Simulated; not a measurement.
# Mg/GaN/Hf: conductance for both polarities, part 2 of 6

Both polarities of the barrier in Mg/GaN/Hf, relaxed and compared. The lower electrode is Mg hcp(0001), the upper one Hf hcp(0001); the barrier is GaN wurtzite(0001) (whole bilayers). In the first transport cell, after relaxation, the nearest pair of electrode and barrier is Mg–N at 2.04 Å, along the normal, at the lower face and Hf–Ga at 2.99 Å, at a slant, at the upper one. All share a net of side 3.205 Å, which strains the lower electrode by +0.5 %, the upper one by +0.2 % and the barrier by -0.5 %, against typed lattice constants near PBE's. The first steps treat the bulk electrodes alone.

PBE DFT, plane waves, PAW files (the session's first sound run).

So far: The starting structure; Layer spacing of the electrode, electrode Mg hcp(0001); Layer spacing of the electrode, electrode Hf hcp(0001).

**4. Relaxation, box 44.4 Å, polarity N face on the lower electrode**

System of this step: Mg/GaN/Hf. The cell holds 16 atoms: 4 Mg, 4 N, 4 Ga and 4 Hf. Its edges and angles: a = 3.205 Å, b = 3.205 Å, c = 44.415 Å, α = 90.0°, β = 90.0°, γ = 120.0°. Vacuum lies along c.

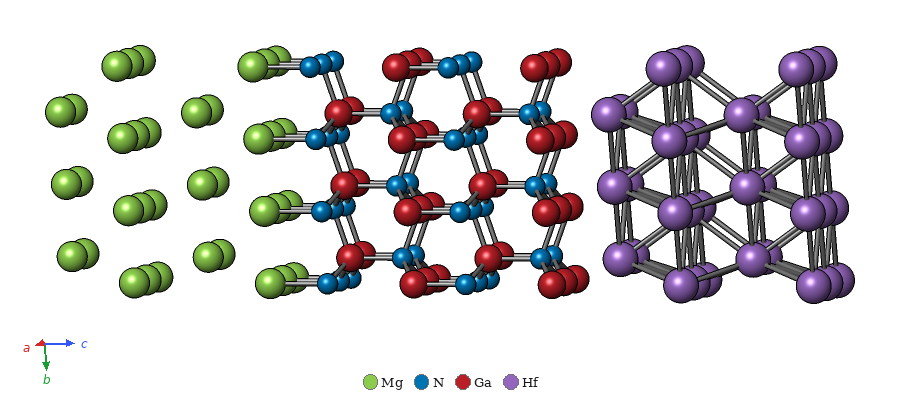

The cell of this step (magnesium green, nitrogen blue, gallium red, hafnium purple). Bonds to atoms that aren't drawn are left out. 2×3×1 cells are drawn. Some periodic images of atoms are drawn too.

The starting distances are typed guesses, too rough for a quantity that is exponential in distance. A short slab in vacuum serves: only the barrier and the layers next to it are taken over, and later cells can add or drop layers in the barrier's middle. The dipole correction removes the field that unlike faces would set up across the vacuum.

File input.yaml:

```yaml
crystal:
  lattice:
    - [3.205, 0.0, 0.0]
    - [-1.6025, 2.7756114191, 0.0]
    - [0.0, 0.0, 44.4150538414]
  atoms:
    - { symbol: Mg, position: [0.33333333, 0.66666667, 0.1801191107] }
    - { symbol: Mg, position: [0.0, 0.0, 0.2383529355] }
    - { symbol: Mg, position: [0.33333333, 0.66666667, 0.2965867603] }
    - { symbol: Mg, position: [0.0, 0.0, 0.3548205851] }
    - { symbol: "N", position: [0.0, 0.0, 0.4036778939] }
    - { symbol: Ga, position: [0.33333333, 0.66666667, 0.4182365095] }
    - { symbol: "N", position: [0.33333333, 0.66666667, 0.4628592581] }
    - { symbol: Ga, position: [0.0, 0.0, 0.4774178737] }
    - { symbol: "N", position: [0.0, 0.0, 0.5220406223] }
    - { symbol: Ga, position: [0.33333333, 0.66666667, 0.5365992379] }
    - { symbol: "N", position: [0.33333333, 0.66666667, 0.5812219866] }
    - { symbol: Ga, position: [0.0, 0.0, 0.5957806022] }
    - { symbol: Hf, position: [0.33333333, 0.66666667, 0.6495171457] }
    - { symbol: Hf, position: [0.0, 0.0, 0.7063050602] }
    - { symbol: Hf, position: [0.33333333, 0.66666667, 0.7630929748] }
    - { symbol: Hf, position: [0.0, 0.0, 0.8198808893] }
kpoints:
  mp_grid: { grid: [8, 8, 1] }
scf:
  occupations: { method: fermi_dirac, width: 0.1 }
  max_iter: 150
hamiltonian:
  xc: pbe
efield:
  axis: 3
  dipole_correction: true
relax:
  f_tol: 0.04
  max_steps: 90
output:
  forces: true
```

Command:

```
$ dft run input.yaml --threads 4 --pin off --max-ram 10240MiB --backend cpu --events-out ev --progress --plain --runs-dir out
```

Numbers of over 12 decimals in the logs are rounded to 6 here.

What it wrote:

```text
[...]
Crystal: 16 atoms, lattice volume = 395.109 Å³
Basis set: ecut = 420 eV, 7817 PW (Γ), exchange–correlation on 48×48×600 points (8 copies of the dense FFT grid, shifted against one another)
Bands: 130, of which v1, the nominal top of the filled ones, is band 108 counted from 1 (107 counted from 0)
Symmetry: 6 space group operations
[...]
k-points: 10 of 64 (time reversal used)
[...]
SCF iter   1: F=—  HF=-87251.009584 eV  |F-HF|=—  |Δ(HF+E_count)|=         —  Δρ=8.53e-3  dr2=8.08e1  ethr=1.77e-3  p=0.005 e·Å  D=2.07e-3 V/Å  ΔV_dip=-0.09 eV  dr2_dipole=1.08e2  V_vac-E_F(+/−)=4.28/4.37 eV  ⟨swp⟩=6.8  Hψ=5416  notcnv=0  defer=24
efield: sawtooth ramp at fractional position 0.9500 (placed from the atoms, in the widest stretch of the axis that holds none; the zero of the levels goes with the place), width 0.1000; the density the first Hamiltonian is built on has a dipole p = 0.005 e·Å; the dipole correction subtracts the counter field D = 2.07e-3 V/Å, which shifts the + side's vacuum level by -0.09 eV against the − side's; the planar-averaged density in the ramp window peaks in size at 1.0e-4 e/Å³
[...]
SCF iter   2: F=—  HF=-87250.664951 eV  |F-HF|=—  |Δ(HF+E_count)|=   3.45e-1  Δρ=2.64e-3  dr2=4.37e-1  ethr=1.77e-3  p=-0.040 e·Å  D=-1.85e-2 V/Å  ΔV_dip=0.82 eV  dr2_dipole=6.23e-1  V_vac-E_F(+/−)=4.38/3.55 eV  ⟨swp⟩=2.1  Hψ=1620  notcnv=0  defer=54
[...]
SCF iter   7: F=-87250.648734 eV  HF=-87250.648749 eV  |F-HF|=1.49e-5  |Δ(HF+E_count)|=   3.54e-6  Δρ=3.59e-5  dr2=1.55e-5  ethr=1.85e-8  p=-0.033 e·Å  D=-1.52e-2 V/Å  ΔV_dip=0.67 eV  dr2_dipole=1.15e-5  V_vac-E_F(+/−)=4.35/3.68 eV  ⟨swp⟩=3.5  Hψ=5531  notcnv=0
WARN: efield: at this solve's end the planar-averaged density reaches 3.71e-5 e/Å³ inside the ramp window [0.9275, 0.0725] (bound 1e-5 e/Å³); the window's nearer edge stands 4.78 Å from this solve's nearest atom along the axis. Its work functions, free energy, forces, stress, dipole, levels and responses can be off, and this figure does not tell by how much. A short vacuum, a low `basis.ecutwfc` or `basis.ecutrho_ratio` and negative occupations (`scf.occupations.method`) can put density there. See the manual's quickstart, § The vacuum guard
SCF 1 converged in 7 iterations: F = -87250.648734 eV  dr2 = 1.55e-5
[...]
relax step   1: F+E_penalty+E_count = -87250.64873425 eV  Δ(F+E_penalty+E_count) = +0.000e0 eV  max|allowed force component| = 8.131e-1 eV/Å  Δτ_max = 0.0000 Å  (7 SCF iters, dr2 threshold 4.00e-5 eV, accepted)
[...]
SCF iter   1: F=—  HF=-87250.909418 eV  |F-HF|=—  |Δ(HF+E_count)|=         —  Δρ=8.61e-3  dr2=1.77e0  ethr=8.26e-4  p=-0.033 e·Å  D=-1.52e-2 V/Å  ΔV_dip=0.67 eV  dr2_dipole=1.21e-1  V_vac-E_F(+/−)=4.36/3.69 eV  ⟨swp⟩=1.0  Hψ=4515  notcnv=0  defer=38
efield: sawtooth ramp at fractional position 0.9500 (handed on by an earlier solve), width 0.1000; the density the first Hamiltonian is built on has a dipole p = -0.033 e·Å; the dipole correction subtracts the counter field D = -1.52e-2 V/Å, which shifts the + side's vacuum level by +0.67 eV against the − side's; the planar-averaged density in the ramp window peaks in size at 2.2e-5 e/Å³
[...]
SCF iter   2: F=—  HF=-87250.798362 eV  |F-HF|=—  |Δ(HF+E_count)|=   1.11e-1  Δρ=5.34e-3  dr2=6.00e-1  ethr=8.20e-4  p=-0.025 e·Å  D=-1.13e-2 V/Å  ΔV_dip=0.50 eV  dr2_dipole=5.87e-3  V_vac-E_F(+/−)=4.13/3.62 eV  ⟨swp⟩=3.0  Hψ=2420  notcnv=0  defer=38
[...]
SCF iter   7: F=-87250.740681 eV  HF=-87250.740709 eV  |F-HF|=2.72e-5  |Δ(HF+E_count)|=   1.05e-5  Δρ=3.84e-5  dr2=2.26e-5  ethr=1.91e-8  p=-0.028 e·Å  D=-1.29e-2 V/Å  ΔV_dip=0.57 eV  dr2_dipole=1.10e-5  V_vac-E_F(+/−)=4.24/3.67 eV  ⟨swp⟩=3.8  Hψ=5512  notcnv=0
[...]
SCF 2 converged in 7 iterations: F = -87250.740681 eV  dr2 = 2.26e-5
[...]
relax step   2: F+E_penalty+E_count = -87250.74068136 eV  Δ(F+E_penalty+E_count) = -9.195e-2 eV  max|allowed force component| = 1.039e0 eV/Å  Δτ_max = 0.1945 Å  (7 SCF iters, dr2 threshold 4.13e-5 eV, accepted)
SCF iter   1: F=—  HF=-87250.852329 eV  |F-HF|=—  |Δ(HF+E_count)|=         —  Δρ=4.16e-3  dr2=4.94e-1  ethr=1.18e-3  p=-0.028 e·Å  D=-1.29e-2 V/Å  ΔV_dip=0.57 eV  dr2_dipole=1.03e-1  V_vac-E_F(+/−)=4.22/3.65 eV  ⟨swp⟩=4.0  Hψ=2516  notcnv=0  defer=36
[...]
SCF iter   6: F=-87250.813632 eV  HF=-87250.813636 eV  |F-HF|=3.82e-6  |Δ(HF+E_count)|=   2.70e-6  Δρ=6.13e-5  dr2=1.97e-5  ethr=3.12e-8  p=-0.032 e·Å  D=-1.47e-2 V/Å  ΔV_dip=0.65 eV  dr2_dipole=1.58e-7  V_vac-E_F(+/−)=4.32/3.66 eV  ⟨swp⟩=3.2  Hψ=5385  notcnv=0
[...]
SCF 3 converged in 6 iterations: F = -87250.813632 eV  dr2 = 1.97e-5
relax step   3: F+E_penalty+E_count = -87250.81363170 eV  Δ(F+E_penalty+E_count) = -7.295e-2 eV  max|allowed force component| = 1.653e-1 eV/Å  Δτ_max = 0.0716 Å  (6 SCF iters, dr2 threshold 6.74e-5 eV, accepted)
[...]
relax step   4: F+E_penalty+E_count = -87250.81535949 eV  Δ(F+E_penalty+E_count) = -1.728e-3 eV  max|allowed force component| = 3.026e-2 eV/Å  Δτ_max = 0.0188 Å  (7 SCF iters, dr2 threshold 1.71e-6 eV, accepted)
[...]
SCF iter   3: F=-87250.815360 eV  HF=-87250.815360 eV  |F-HF|=6.98e-8  |Δ(HF+E_count)|=   4.48e-9  Δρ=2.75e-6  dr2=7.77e-8  ethr=4.63e-11  p=-0.032 e·Å  D=-1.47e-2 V/Å  ΔV_dip=0.65 eV  dr2_dipole=7.75e-9  V_vac-E_F(+/−)=4.32/3.66 eV  ⟨swp⟩=4.9  Hψ=4432  notcnv=0
[...]
SCF 5 converged in 3 iterations: F = -87250.815360 eV  dr2 = 7.77e-8
relax step   5: F+E_penalty+E_count = -87250.81535970 eV  Δ(F+E_penalty+E_count) = -2.098e-7 eV  max|allowed force component| = 3.024e-2 eV/Å  Δτ_max = 0.0000 Å  (3 SCF iters, accepted)
SCF converged after 3 iterations
Free energy (F): -87250.815360 eV
[...]
Internal energy: -87250.613080 eV  (E = F + TS)
E sigma→0 (E₀):  -87250.714220 eV
Entropy (-TS):   -0.202280 eV (-12.643 meV/atom)
Fermi energy:    7.019536 eV
Dipole field:    D = -0.014603 V/Å  (p = -0.031885 e·Å, saw-weighted, corrected)
Work function:   Φ+ = 4.3143 eV   Φ− = 3.6660 eV
Levels:          The Fermi level and band energies are counted from a zero that moves with the ramp; work functions are not
Vacuum region:   at the solve's end the planar-averaged density reaches 2.37e-5 e/Å³ inside the ramp window [0.9275, 0.0725] (bound 1e-5 e/Å³)
[...]
--- Forces (eV/Å), atoms counted from 1 ---
  atom   1  Mg     0.00000000    -0.00000000     0.00224926
  atom   2  Mg     0.00000000     0.00000000    -0.00054561
  atom   3  Mg     0.00000000    -0.00000000     0.00166077
  atom   4  Mg     0.00000000     0.00000000    -0.00129794
  atom   5  N      0.00000000    -0.00000000    -0.01738225
  atom   6  Ga     0.00000000     0.00000000     0.02398246
  atom   7  N      0.00000000     0.00000000    -0.01438357
  atom   8  Ga     0.00000000    -0.00000000     0.01304685
  atom   9  N      0.00000000    -0.00000000    -0.01562315
  atom  10  Ga     0.00000000     0.00000000     0.03024125
  atom  11  N      0.00000000     0.00000000    -0.02682171
  atom  12  Ga     0.00000000    -0.00000000     0.00702538
  atom  13  Hf     0.00000000     0.00000000     0.00413212
  atom  14  Hf     0.00000000    -0.00000000    -0.00926138
  atom  15  Hf    -0.00000000     0.00000000    -0.00615984
  atom  16  Hf     0.00000000    -0.00000000     0.00910715
  max |Σ_I F_I| component: 3.02e-5 eV/Å
--- Relaxed structure (5 steps of the walk, 5 accepted, 0 SCFs on fresh bases) ---
  F+E_penalty+E_count = -87250.81535970 eV   max|allowed force component| = 3.024e-2 eV/Å
  atoms:
    - { symbol: Mg, position: [0.333333, 0.666667, 0.185953] }
    - { symbol: Mg, position: [-1.8503717008154222e-17, 2.775557561562892e-17, 0.244065] }
    - { symbol: Mg, position: [0.333333, 0.666667, 0.300815] }
    - { symbol: Mg, position: [-1.8503717008154225e-17, 2.7755575615628914e-17, 0.356490] }
    - { symbol: N, position: [-1.8503717008154225e-17, 2.775557561562891e-17, 0.402326] }
    - { symbol: Ga, position: [0.333333, 0.666667, 0.416707] }
    - { symbol: N, position: [0.333333, 0.666667, 0.461560] }
    - { symbol: Ga, position: [-1.8503717008154225e-17, 2.775557561562891e-17, 0.475813] }
    - { symbol: N, position: [-1.8503717008154225e-17, 2.775557561562891e-17, 0.520642] }
    - { symbol: Ga, position: [0.333333, 0.666667, 0.534952] }
    - { symbol: N, position: [0.333333, 0.666667, 0.579704] }
    - { symbol: Ga, position: [-1.8503717008154228e-17, 2.7755575615628907e-17, 0.595383] }
    - { symbol: Hf, position: [0.333333, 0.666667, 0.648220] }
    - { symbol: Hf, position: [-1.8503717008154237e-17, 2.7755575615628892e-17, 0.703847] }
    - { symbol: Hf, position: [0.333333, 0.666667, 0.763254] }
[...]
```

Elapsed: 48 s, on 4 threads of Arm Neoverse V2, shared host; peak memory 1.4 GiB; 3.1 min of CPU time.

Relaxation path:

```csv
step,energy less that of the first step (eV),largest force component (eV/Å)
1,0.0000,0.8131
2,-0.0919,1.0386
3,-0.1649,0.1653
4,-0.1666,0.0303
5,-0.1666,0.0302
```

Forces are held to the 6 operations that the run works with; a distortion that breaks them can't arise in this run.

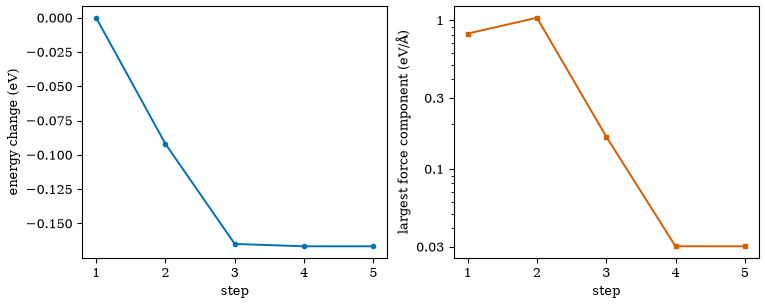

Energy and largest force along the relaxation.

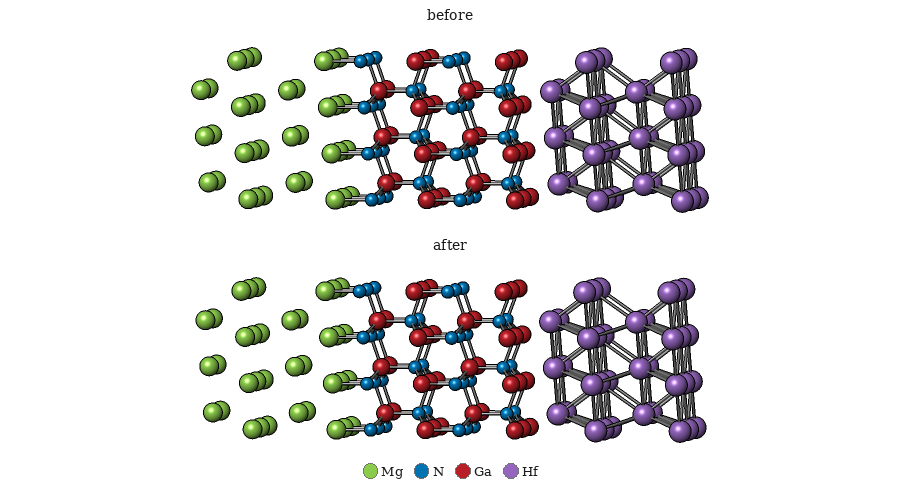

The structure before and after the relaxation, drawn at the same scale. Bonds to atoms that aren't drawn are left out.

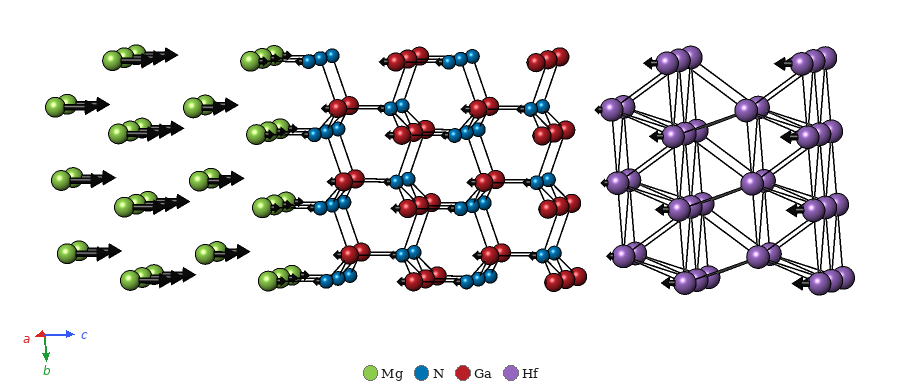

Displacements in the relaxation, exaggerated; the longest in the cell stands for 0.26 Å. Bonds to atoms that aren't drawn are left out. 2×3×1 cells are drawn. Some periodic images of atoms are drawn too.

The atoms that moved most (Å):

```csv
atom,dx,dy,dz,length
Mg1,0.000,0.000,0.259,0.259
Mg2,0.000,0.000,0.254,0.254
Mg3,0.000,0.000,0.188,0.188
Hf16,0.000,0.000,-0.138,0.138
Hf14,0.000,0.000,-0.109,0.109
Mg4,0.000,0.000,0.074,0.074
Ga10,0.000,0.000,-0.073,0.073
Ga8,0.000,0.000,-0.071,0.071
```

The relaxed structure:

```cif
data_structure
_symmetry_space_group_name_H-M 'P 1'
_symmetry_Int_Tables_number 1
_cell_length_a 3.2050
_cell_length_b 3.2050
_cell_length_c 44.4151
_cell_angle_alpha 90.000
_cell_angle_beta 90.000
_cell_angle_gamma 120.000
_cell_volume 395.11
loop_
_atom_site_label
_atom_site_type_symbol
_atom_site_fract_x
_atom_site_fract_y
_atom_site_fract_z
_atom_site_occupancy
Mg1 Mg 0.33333 0.66667 0.18595 1
Mg2 Mg 0.00000 0.00000 0.24406 1
Mg3 Mg 0.33333 0.66667 0.30081 1
Mg4 Mg 0.00000 0.00000 0.35649 1
N5 N 0.00000 0.00000 0.40233 1
Ga6 Ga 0.33333 0.66667 0.41671 1
N7 N 0.33333 0.66667 0.46156 1
Ga8 Ga 0.00000 0.00000 0.47581 1
N9 N 0.00000 0.00000 0.52064 1
Ga10 Ga 0.33333 0.66667 0.53495 1
N11 N 0.33333 0.66667 0.57970 1
Ga12 Ga 0.00000 0.00000 0.59538 1
Hf13 Hf 0.33333 0.66667 0.64822 1
Hf14 Hf 0.00000 0.00000 0.70385 1
Hf15 Hf 0.33333 0.66667 0.76325 1
Hf16 Hf 0.00000 0.00000 0.81678 1
```

Numbers from this step:

```
free energy  : -87250.8154 eV
Fermi energy : 7.020 eV
```

The largest force component on a free atom ends at 0.030 eV/Å. At one or more of this run's solves the program warned of density in the dipole ramp over its bound, where dipole, forces and levels can be off.

(Part 2 of 6 ends here.)

[Logs are printed without paths, hosts, clocks, repeated set-up lines and the standing remarks that a program may print on its own settings, such as how far it seeks lower states.]

[Hosts, paths, dates, database ids (printed as entryN), source tags and the programs' standing remarks are cut or masked in the printed files.]
